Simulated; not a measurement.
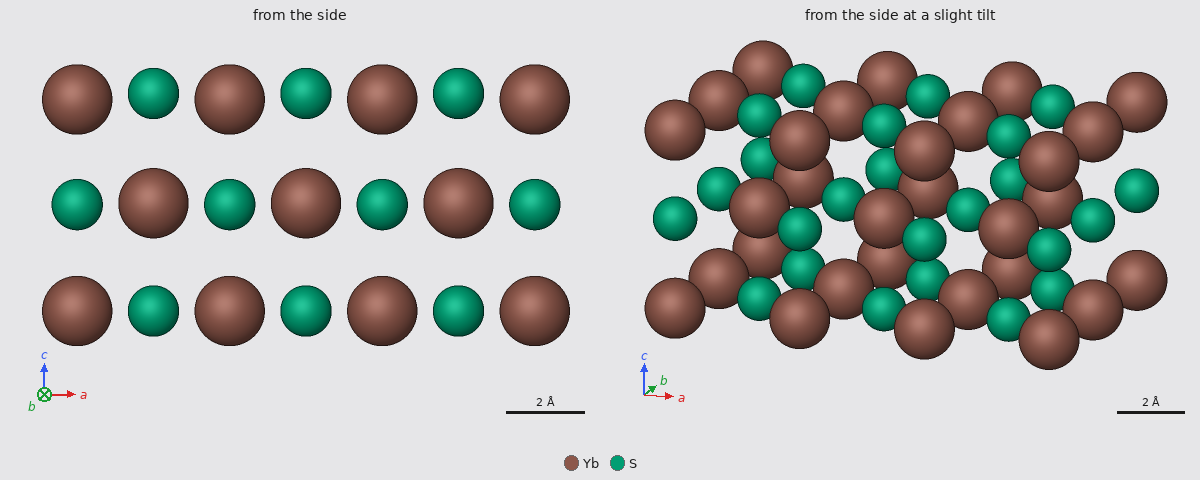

A spheres-only picture of a periodic slab, seen from the side and from the side at a slight tilt. The surface normal points up in side views; the vacuum is left out. 3×2 cells are drawn in the plane, with atoms at the edges repeated.

The cell holds 3 Yb, 3 S. The slab was cut from bulk YbS (Fm-3m).

**Are the two faces alike, and what ends them?**

The top face ends in S and Yb, the bottom face in S and Yb. The two faces are alike.

**Read the thickness off the scale bar.**

About 6 Å from the lowest to the highest atom.

**Give the sequence of planes from the top.**

Three planes: YbS / YbS / YbS.

**Along which plane was the crystal cut?**

(1 0 0).

Origin of the cell: a structure type filled with these elements by a generator (whether the compound takes this form wasn't checked); a slab was cut from it. The atoms were relaxed in a fixed cell with DFT PBE, scalar-relativistic, plane waves, PAW, but for two held in place.

Run time: the PBE relaxation behind this (6 atoms in its input) took 37 s of wall time on 4 threads of Arm Neoverse V2, with a peak memory of 0.79 GiB. The host was shared, so the time is rough. The program was a development build.
